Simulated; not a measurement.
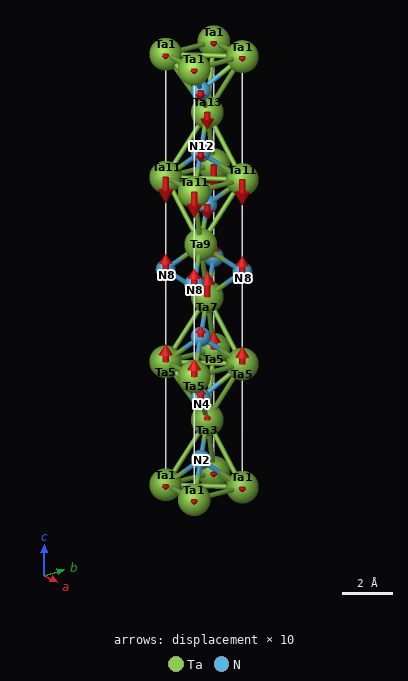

A relaxation of crystalline TaN (a generated structure, set up in P-3m1). The starting structure is drawn; red arrows show the displacements (the part carried along by the change of the cell is left out), 10 times their true length.

Style: ball-and-stick. Shown: the cell of the calculation, slightly off an axis.

Case: stacking ABABCAB.

These are results of DFT PBE, scalar-relativistic, plane waves, PAW, not measurements.

The input:
```yaml
crystal:
  lattice:
    - [3.1298722571, 0.0, 0.0]
    - [-1.5649361286, 2.7105488853, 0.0]
    - [0.0, 0.0, 17.7768041386]
  atoms:
    - { symbol: Ta, position: [0.0, 0.0, 0.0] }
    - { symbol: "N", position: [0.6666666667, 0.3333333333, 0.0714285714] }
    - { symbol: Ta, position: [0.3333333333, 0.6666666667, 0.1428571429] }
    - { symbol: "N", position: [0.6666666667, 0.3333333333, 0.2142857143] }
    - { symbol: Ta, position: [0.0, 0.0, 0.2857142857] }
    - { symbol: "N", position: [0.6666666667, 0.3333333333, 0.3571428571] }
    - { symbol: Ta, position: [0.3333333333, 0.6666666667, 0.4285714286] }
    - { symbol: "N", position: [0.0, 0.0, 0.5] }
    - { symbol: Ta, position: [0.6666666667, 0.3333333333, 0.5714285714] }
    - { symbol: "N", position: [0.3333333333, 0.6666666667, 0.6428571429] }
    - { symbol: Ta, position: [0.0, 0.0, 0.7142857143] }
    - { symbol: "N", position: [0.6666666667, 0.3333333333, 0.7857142857] }
    - { symbol: Ta, position: [0.3333333333, 0.6666666667, 0.8571428571] }
    - { symbol: "N", position: [0.6666666667, 0.3333333333, 0.9285714286] }
basis:
  ecutwfc: 420
kpoints:
  mp_grid: { grid: [12, 12, 3] }
hamiltonian:
  xc: pbe
scf:
  occupations: { method: gaussian, width: 0.1 }
output:
  forces: true
  stress: true
  eigenvalues: true
  populations: true
relax:
  adjacent_minimum: "off"
  f_tol: 0.01
  max_steps: 45
  cell: { stress_tol: 0.05 }
```

Run as
```bash
dft run input.yaml --threads 1 --pin off --max-ram 2560MiB --backend cpu --events-out ev --progress --plain --runs-dir out
```

Which element moves most?

Tantalum: up to 0.11 Å, against 0.07 Å for nitrogen.

Describe the change and its energy.

The energy falls by 113 meV per atom in 9 accepted moves (11 points after the start). Largest force component: 1.4 eV/Å at the start, 0.0026 eV/Å at the end. Pressure: 0.55 GPa at the start and 0.03 GPa at the end. At 2 points the geometry stayed and the basis and grid were re-selected for the new cell (energy shift of 2.4 meV per atom at most each time). The largest moves relative to the cell, 0.11 Å, are those of Ta7 and Ta11. Ta7 goes along +c. By element the largest moves are Ta 0.11 Å, N 0.07 Å. Cell: a = b 3.130 → 3.006 Å (−4.0 %), c 17.777 → 19.267 Å (+8.4 %). Volume −0.1 %. Among the contacts that change: Ta1–Ta13 3.117 → 3.296 Å, Ta1–Ta3 3.117 → 3.292 Å, Ta11–Ta13 3.117 → 3.284 Å, Ta11–Ta11 3.130 → 3.006 Å. Among the angles between lasting bonds that change: Ta7–N6–Ta7 90.2° → 83.5°, Ta1–N14–Ta13 89.8° → 95.3°, Ta1–N14–Ta1 90.2° → 84.8°. The space group stays P-3m1 (No. 164).

Timing: the PBE cell relaxation behind this (14 atoms in its input) needed 14 min on one thread of Arm Neoverse N1, with a peak memory of 0.7 GiB. The host was shared with other jobs. The program was a development build.
